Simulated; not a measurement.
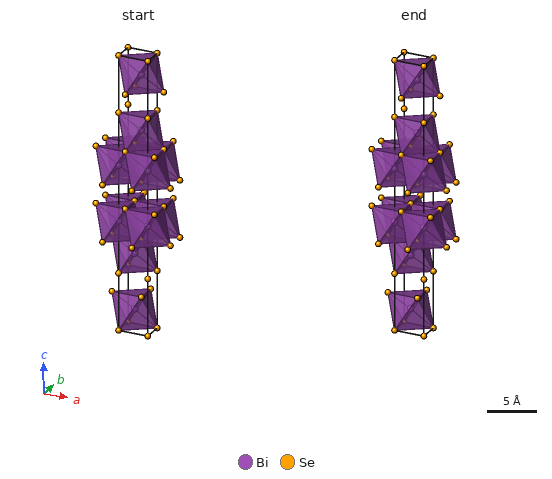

The structure of crystalline Bi2Se3 (a generated structure, set up in R-3m) (coarse preliminary run) before (left) and after (right) a relaxation, at one scale.

A polyhedral model of the conventional cell (3 times the calculation's cell), seen slightly off an axis. Lengths and directions refer to the drawn axes.

All numbers below come from DFT PBE+D3(BJ), scalar-relativistic, plane waves, PAW. Set-up: plane-wave cutoff 420 eV; k-point mesh 6 × 6 × 6; occupations gaussian; smearing width 0.1 eV; no spin polarisation; cell and atoms relaxed; force threshold 0.05 eV/Å; at most 80 steps.

Question: Summarise the run.

Answer: The energy falls by 0.120 eV per cell of the calculation in 2 accepted moves (4 points after the start). The largest force component goes from 0.95 to 0.014 eV/Å. Pressure: −1.72 GPa at the start and −0.03 GPa at the end. The line search rejected the trial step at point 1 of the run, counted from 0. The SCF was repeated once at an unchanged geometry on a basis and grid sized afresh for the cell, which shifted the energy by 0.2 meV per cell of the calculation at most. The largest moves relative to the cell, 0.061 Å, are those of Bi atoms. By element the largest moves are Bi 0.061 Å, Se 0.055 Å. The volume changes by −0.9 %, with a = b 4.133 → 4.150 Å (+0.4 %), c 28.777 → 28.270 Å (−1.8 %). Among the contacts that change: Bi–Se 2.940 → 2.865 Å, Bi–Se 3.044 → 3.069 Å. Bond angles that change, for instance: Se–Bi–Se 89.3° → 92.8°, Bi–Se–Bi 89.3° → 92.8°, Se–Bi–Se 177.4° → 174.6°. The space group stays R-3m (No. 166). Cost: 10 s on 8 threads of Arm Neoverse V2, on a shared host, peak memory 0.72 GiB.
